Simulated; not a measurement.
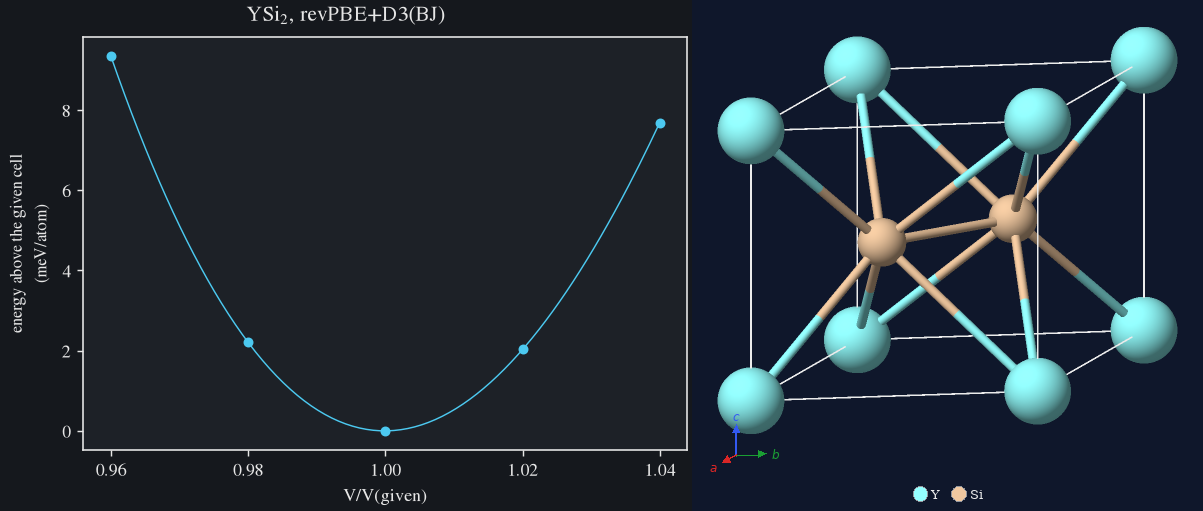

The picture above shows the energy above the given cell against V/V(given) for YSi₂, space group P6/mmm (No. 191) (cell built by us, not taken from a database). The conventional cell is drawn beside the plot.

Structure:
```xyz
3
Lattice="4.0246 0.0000 0.0000 -2.0123 3.4854 0.0000 0.0000 0.0000 3.8486" Properties=species:S:1:pos:R:3 pbc="T T T"
Y     0.0000    0.0000    0.0000
Si    0.0000    2.3236    1.9243
Si    2.0123    1.1618    1.9243
```

Calculation: plane-wave density functional theory, PAW datasets, Gaussian smearing 0.05 eV: equation of state, the given zero-pressure cell scaled in volume with shape and atoms relaxed (as far as symmetry leaves them free). Level: revPBE with D3(BJ), no spin polarisation. The state reached is without moments.

| setting | value |
| --- | --- |
| exact exchange fraction | 0 |
| fraction rule | fixed |
| exchange screening | 0 1/Å |
| wave cutoff | 420 eV |
| k mesh | 8×8×6 |

V(given) is 18.00 Å³/atom.

From this curve and the settings, what does the calculation give for the pressure at the same points?

The pressure falls from 4.41 GPa at V/V(given) 0.96 to −3.19 GPa at 1.04, and changes sign near 1.00.

```tsv
V/V(given)	pressure (GPa)
0.96	4.41
0.98	2.06
1.00	0.04
1.02	-1.74
1.04	-3.19
```

Timing: 5 of the runs behind this (inputs of 3 atoms) took 1.9 to 2.5 s of wall time each (median 1.9 s), on 4 threads of Arm Neoverse V1. Launch command: `dft run input.yaml --threads 4 --pin off --max-ram 8192MiB --backend cpu --events-out ev --progress --plain --runs-dir out`. The hosts were shared, and the program was a development build.
